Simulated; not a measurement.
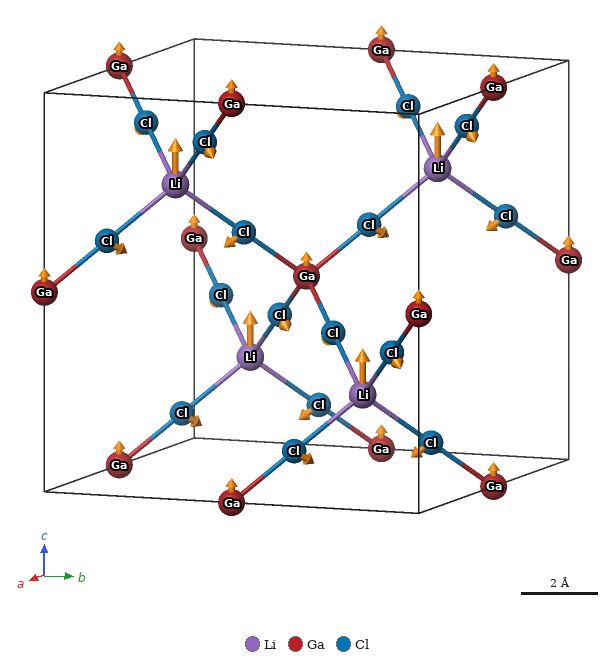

One vibrational mode of a crystal of LiGaCl$_{4}$ (a generated structure) at the zone centre. The orange arrows give the relative displacements of the atoms. A ball-and-stick model of the conventional cell (4 times the calculation's cell), seen slightly off an axis. Lengths and directions refer to the drawn axes.

Computed with an electronic-structure code, DFT PBE, scalar-relativistic, plane waves, PAW. Settings: plane-wave cutoff 420 eV; k-point mesh 4 × 4 × 4; occupations fixed; no spin polarisation.

Frequencies are those without the non-analytic (LO–TO) term.

**What mode is this, and where does it lie in the spectrum?**

This is the T₂ mode (triply degenerate; one member of the set is drawn) at 73 cm⁻¹, optical level 3 of 6, counted from below (1 lower level is imaginary, so the structure is unstable), infrared- and Raman-active by symmetry. It mainly bends the Cl–Li, Cl–Ga bonds; the kinetic energy is shared as Cl 62 %, Ga 23 %, Li 15 %. Its infrared intensity is 5.8 (D/Å)²/amu for the set.

Timing: the PBE phonon run behind this took 3.3 min of wall time on one thread of Arm Neoverse V1, with a peak memory of 1.3 GiB. The command was `dft run input.yaml --threads 1 --pin off --max-ram 2560MiB --backend cpu --events-out ev --progress --plain --runs-dir out`. The host was shared, so the time is rough. The program was a development build.
